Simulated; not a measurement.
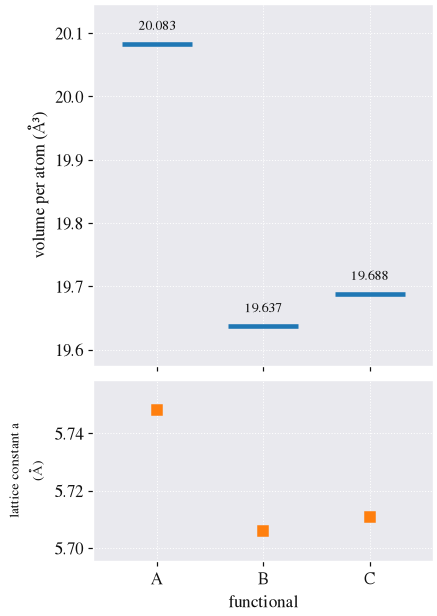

Plotted: volume per atom by functional, with the lattice constant a below, for TiO₂. The labels are replaced by letters. In alphabetical order the cases are: PBE; PBEsol; r2SCAN.

Calculation: relaxed lattice of one prototype by several density functionals, zero stress, symmetry kept, spin-unpolarised plane waves.

prototype quartz host; atoms in cell 9; periodic directions 3.

### Which letter stands for which functional?

A: PBE (20.1 Å³); B: PBEsol (19.6 Å³); C: r2SCAN (19.7 Å³).

Run times: 3 timed runs behind this (inputs of 9 atoms) needed 27 to 92 s of wall time each, on 2 threads of AMD EPYC 7R13 (Zen 3). The machines were shared, and the program was a development build.
